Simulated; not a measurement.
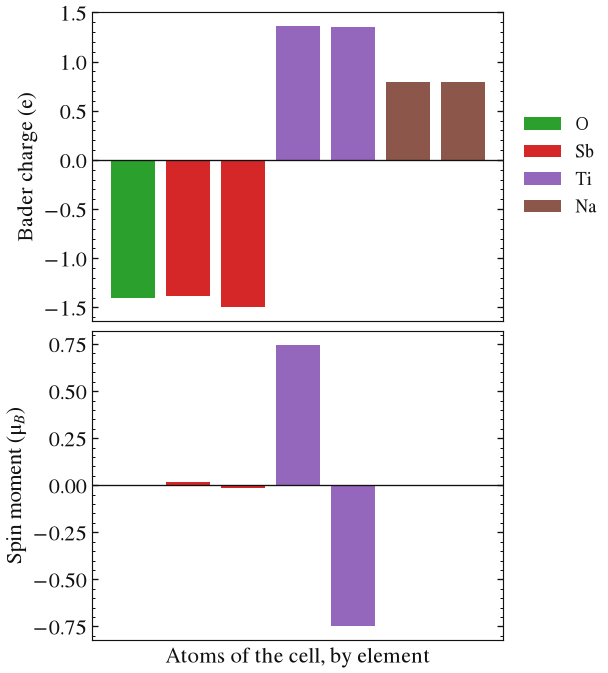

Bader charges of the atoms (positive: electrons lost), with their spin moments below.

The material is Na$_{2}$Ti$_{2}$Sb$_{2}$O, space group P1 (No. 1), 7 atoms in the cell.

Computed with an electronic-structure code: DFT with PBE, PAW plane waves, Ueff = 2.06 eV on Ti d, spin-polarised, 5×5×2 k mesh, 420 eV cutoff.

Question: What are the charges by element?

Answer: The Bader charges are Ti +1.35 e, Na +0.79 e, O −1.41 e and Sb from −1.49 to −1.38 e. Summed over the cell, Ti gives up most (2.7 e) and Sb takes most (2.9 e).

Question: Which atoms carry the moments, and how are they ordered?

Answer: The largest moments sit on Ti, up to 0.7 μB, 1 up and 1 down; the cell's net moment is 0.0 μB.

This magnetic state lies 4 meV an atom above the lowest one found. The atoms aren't at rest in this cell (largest force 1.9 eV/Å), so the relaxed material can differ.

Cost: the run behind this (7 atoms in its input) took 2.2 min (wall time) on one thread (processor not recorded). The program was a development build.
